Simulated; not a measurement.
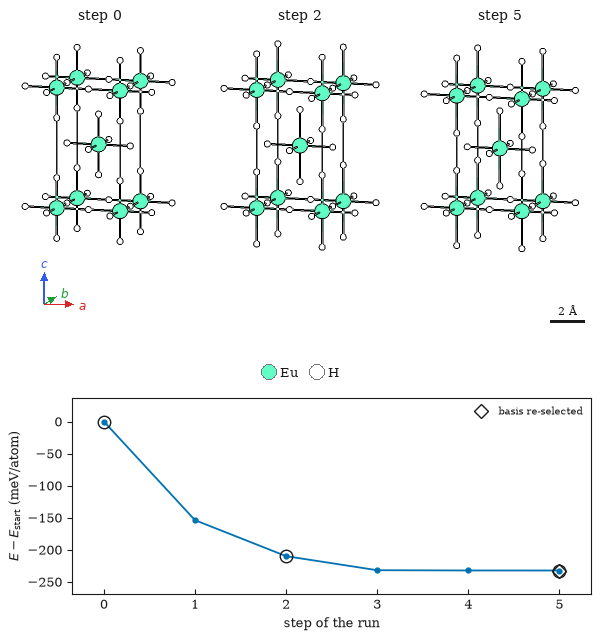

Frames of a relaxation of crystalline EuH$_{4}$ (a generated structure, set up in I4/mmm) (coarse preliminary run), marked on the history of the run. Style: ball-and-stick. Shown: the conventional cell (2 times the calculation's cell), slightly off an axis. Lengths and directions refer to the drawn axes.

Method: DFT PBE, scalar-relativistic, plane waves, PAW. Set-up: plane-wave cutoff 420 eV; k-point mesh 6 × 6 × 6; occupations gaussian; smearing width 0.1 eV; collinear spin; cell and atoms relaxed; force threshold 0.04 eV/Å; at most 70 steps.

Q: Describe the path.

A: The largest moves relative to the cell, 0.56 Å, are those of H atoms. Eu stays in place. The drawn cell changes as follows: a = b 3.979 → 4.092 Å (+2.9 %), c 7.289 → 6.799 Å (−6.7 %); the volume changes by −1.3 %. Among the contacts that change: Eu–H 1.836 → 2.270 Å, Eu–H 1.989 → 2.046 Å. The space group stays I4/mmm (No. 139). Over 4 accepted moves (5 points after the start) the energy falls by 232 meV per atom. The largest force component goes from 2.3 to 0.012 eV/Å. The pressure goes from 11.29 to −0.14 GPa. The SCF was repeated once at an unchanged geometry on a basis and grid sized afresh for the cell, which shifted the energy by 0.1 meV per atom at most. Cost: 17 s on 1 thread of Intel(R) Xeon(R) 6975P-C (Granite Rapids) (shared host), peak memory 0.43 GiB. Energy changes below include the shifts from bases selected anew. From step 0 to 2: H atoms move most (0.38 Å), volume +4.7 %, energy −210 meV per atom. From step 2 to 5: H atoms move most (0.19 Å), volume −5.7 %, energy −22.4 meV per atom.

Limits of the set-up: 4f states are treated without a Hubbard U.
